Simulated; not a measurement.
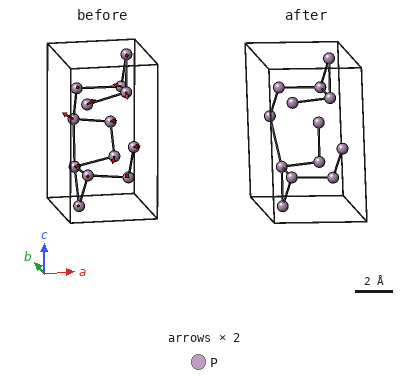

The structure of a crystal of P (a generated structure, set up in P1) (coarse preliminary run) before (left) and after (right) a relaxation, at one scale. The red arrows give the displacements (the part carried along by the change of the cell is left out), 2 times their true length.

Style: ball-and-stick. Shown: the cell of the calculation, slightly off an axis.

All numbers below come from DFT PBE, scalar-relativistic, plane waves, PAW. Set-up: plane-wave cutoff 420 eV; k-point mesh 4 × 4 × 4; occupations gaussian; smearing width 0.2 eV; no spin polarisation; cell and atoms relaxed; force threshold 0.025 eV/Å; at most 60 steps.

Q: Describe what moved and what it gained.

A: The run was cut off at its time limit before the relaxation converged, so the last structure is only a point on the way. Over 6 accepted moves (7 points after the start) the energy falls by 184 meV per atom. Largest force component: 7.8 eV/Å at the start, 0.21 eV/Å at the end. The pressure goes from 5.95 to −0.83 GPa. The line search rejected the trial step at point 3 of the run, counted from 0. The largest move relative to the cell is that of a P atom, 0.36 Å roughly along [−3 2 1]. The drawn cell changes as follows: a 4.990 → 5.306 Å (+6.3 %), b 5.304 → 5.351 Å (+0.9 %), c 8.937 → 8.928 Å (−0.1 %), α 90.7° → 90.0°, β 91.2° → 95.2°, γ 89.8° → 90.1°; the volume changes by +6.7 %. Near-neighbour distances that change, for instance: P–P 2.187 → 2.857 Å, P–P 2.605 → 3.072 Å, P–P 2.656 → 3.080 Å, P–P 2.702 → 3.081 Å. Near contacts open: P–P (2.19 → 2.86 Å). Among the angles between lasting bonds that change: P–P–P 112.7° → 101.2°, P–P–P 89.9° → 100.6°, P–P–P 110.5° → 100.8°. The space group stays P1 (No. 1). The run took 5.6 min on 1 thread of Arm Neoverse V1, on a shared host, peak memory 0.54 GiB.
